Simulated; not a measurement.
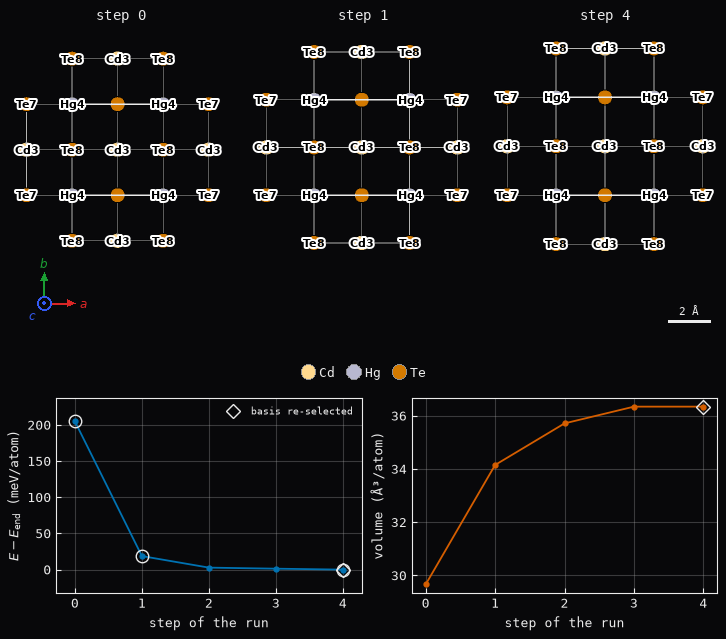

Frames of a relaxation of crystalline Cd₃HgTe₄ (a generated structure, set up in P-4m2) (coarse preliminary run), marked on the history of the run. The picture is a ball-and-stick view of the cell of the calculation, seen along the c axis.

Theory: DFT PBE, scalar-relativistic, plane waves, PAW.

The input:
```yaml
crystal:
  lattice:
    - [4.37775766, 0.0, 0.0]
    - [0.0, 4.37775766, 0.0]
    - [0.0, 0.0, 12.38216851]
  atoms:
    - { symbol: Cd, position: [0.5, 0.5, 0.25] }
    - { symbol: Cd, position: [0.0, 0.0, 0.5] }
    - { symbol: Cd, position: [0.5, 0.5, 0.75] }
    - { symbol: Hg, position: [0.0, 0.0, 0.0] }
    - { symbol: Te, position: [0.5, 0.0, 0.375] }
    - { symbol: Te, position: [0.0, 0.5, 0.625] }
    - { symbol: Te, position: [0.5, 0.0, 0.875] }
    - { symbol: Te, position: [0.0, 0.5, 0.125] }
basis:
  ecutwfc: 420
kpoints:
  mp_grid: { grid: [4, 4, 2] }
hamiltonian:
  xc: pbe
scf:
  occupations: { method: gaussian, width: 0.1 }
  lower_state_search: "off"
output:
  forces: true
  stress: true
  eigenvalues: true
relax:
  adjacent_minimum: "off"
  f_tol: 0.04
  max_steps: 70
  cell: { stress_tol: 0.4 }
```

Launched with:
```bash
dft run input.yaml --threads 1 --pin off --max-ram 2560MiB --backend cpu --events-out ev --progress --plain --runs-dir out
```

> Describe the path.

The largest moves relative to the cell, 0.016 Å, are those of Te7 and Te8. Te8 goes along +c. By element the largest moves are Te 0.016 Å, Cd 0.007 Å. Hg stays in place. The drawn cell changes as follows: a = b 4.378 → 4.703 Å (+7.4 %), c 12.382 → 13.143 Å (+6.1 %); the volume changes by +22.5 %. Near-neighbour distances that change, for instance: Hg4–Te7 2.681 → 2.878 Å, Cd1–Te5 2.681 → 2.867 Å, Cd1–Te8 2.681 → 2.864 Å. The space group stays P-4m2 (No. 115). The energy falls by 205 meV per atom in 3 accepted moves (4 points after the start). The largest force component goes from 0.2 to 0.001 eV/Å. Pressure: 11.81 GPa at the start and 0.10 GPa at the end. The SCF was repeated once at an unchanged geometry on a basis and grid sized afresh for the cell, which shifted the energy by 1.3 meV per atom at most. Energy changes below include the shifts from bases selected anew. From step 0 to 1: Te atoms move most (0.02 Å), volume +15.1 %, energy −186 meV per atom. From step 1 to 4: volume +6.4 %, energy −18.7 meV per atom.

```
step  E − E(0), meV/atom  largest force component, eV/Å  pressure, GPa  volume, Å³/atom                      note
   0                0.00                         0.1962          11.81           29.663                          
   1             -186.11                         0.0520           2.65           34.153                          
   2             -202.07                         0.0146           0.73           35.715                          
   3             -203.53                         0.0011           0.07           36.345                          
   4             -204.83                         0.0010           0.10           36.345  same geometry, new basis
```

The PBE cell relaxation behind this (8 atoms in its input) took 89 s (wall time) on one thread of Arm Neoverse V2, with a peak memory of 0.61 GiB. The host was shared with other jobs. The program was a development build.
